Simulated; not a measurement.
System: SmO, space group Fm-3m (No. 225) (one of a set of cubic test structures, which need not be the stable phase).

How it was computed, with a development build: equation of state of a cubic crystal from periodic Kohn-Sham density functional theory without spin, third-order Birch-Murnaghan fit to the free energies; pressure corrected for the finite basis. Level: PBE.

structure type rock salt; atoms in cell 2; space group number 225; lattice centring face-centred primitive; k mesh 20×20×20; occupation method Fermi–Dirac; occupation width 0.06123 eV; wave cutoff 930 eV; datasets hand-made PAW; density tolerance 1e−09 eV; bands 19; density cutoff ratio 8; search for lower states default.

What does the calculation give for the energy above the lowest point and pressure against volume? The volume takes the values 14.07, 14.36, 14.64, 14.93, 15.22 Å³/atom.

A third-order Birch–Murnaghan fit gives V0 = 14.36 Å³/atom, B0 = 135 GPa and B′ = 4.8. The energy above the lowest point is 2.5 meV/atom at volume 14.07 Å³/atom and 19.3 meV/atom at 15.22 Å³/atom; the lowest computed point is at volume 14.36 Å³/atom (0.0 meV/atom). The pressure falls from 2.866 GPa at volume 14.07 Å³/atom to −6.810 GPa at 15.22 Å³/atom, and changes sign near 14.36 Å³/atom.

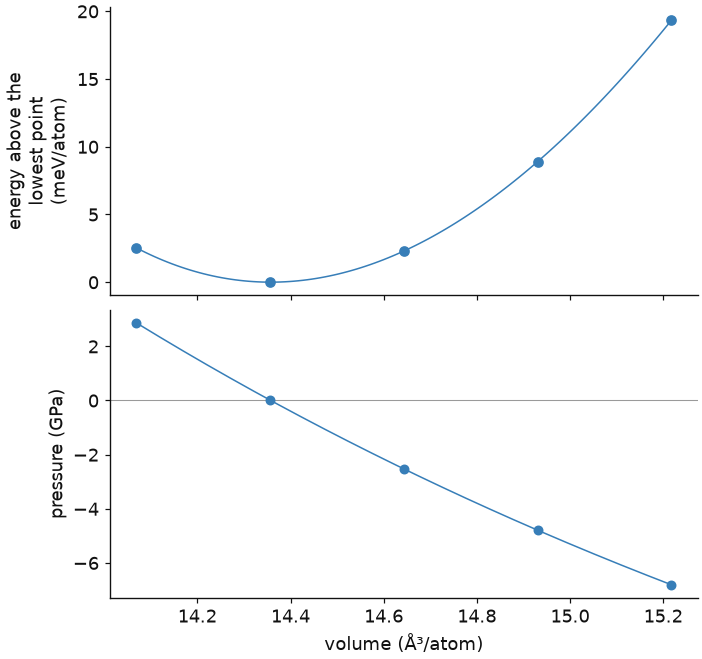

Keep in mind: open f shell treated without spin.
